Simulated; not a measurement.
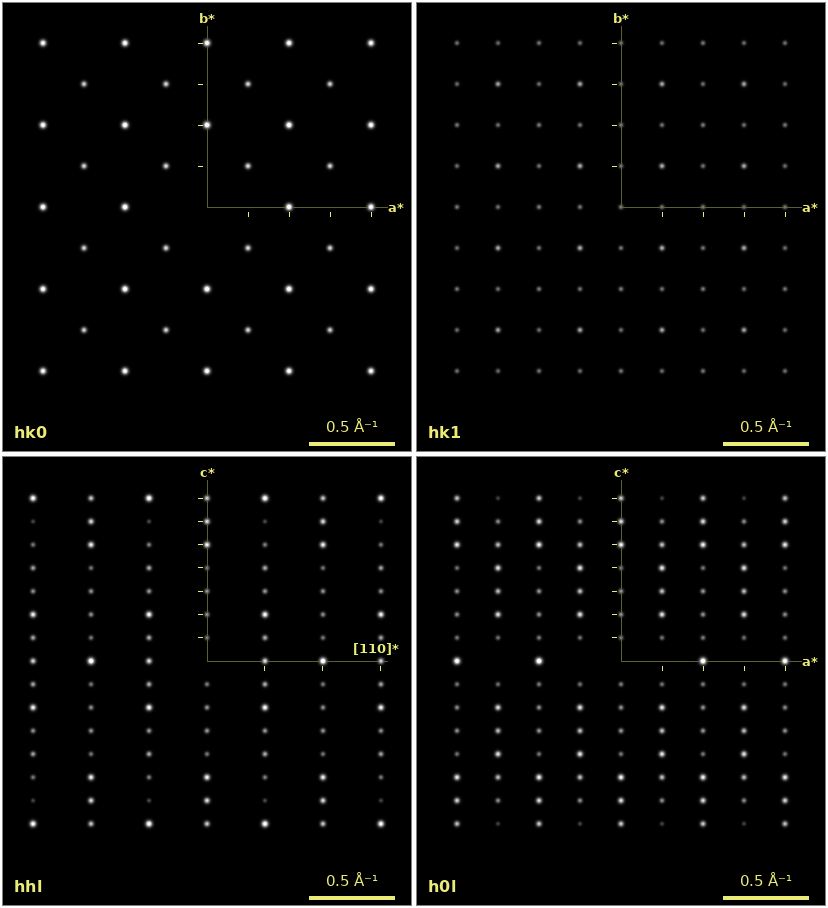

Four undistorted layers of reciprocal space, calculated for a single crystal (neutrons, kinematic |F|², B = 0.5 Å²). Tick marks count the reciprocal lattice steps of the conventional cell along each axis.

The compound is ThSeO. Structure: the input geometry of an electronic-structure calculation (not necessarily at equilibrium).

**What cell do the layers give?**

a* = 0.241, b* = 0.241, c* = 0.137 Å⁻¹; the cell is tetragonal with a = 4.14 Å, c = 7.31 Å.

**List the systematic absences.**

Reflections are present only under these conditions. hkl: no condition; hk0: h + k = 2n; h0l: no condition; hhl: no condition; h00: h = 2n; 00l: no condition. The lattice is primitive (P).

**Which space groups fit?**

The intensities have Laue symmetry 4/mmm (the hk0 layer shows 4mm, hk1 shows 4mm). With these conditions only P4/nmm (No. 129) fits.

The PBE single point behind this (6 atoms in its input) took 1.9 s of wall time on 8 threads of Arm Neoverse V1, with a peak memory of 0.62 GiB. The host was shared with other jobs. The program was a development build.
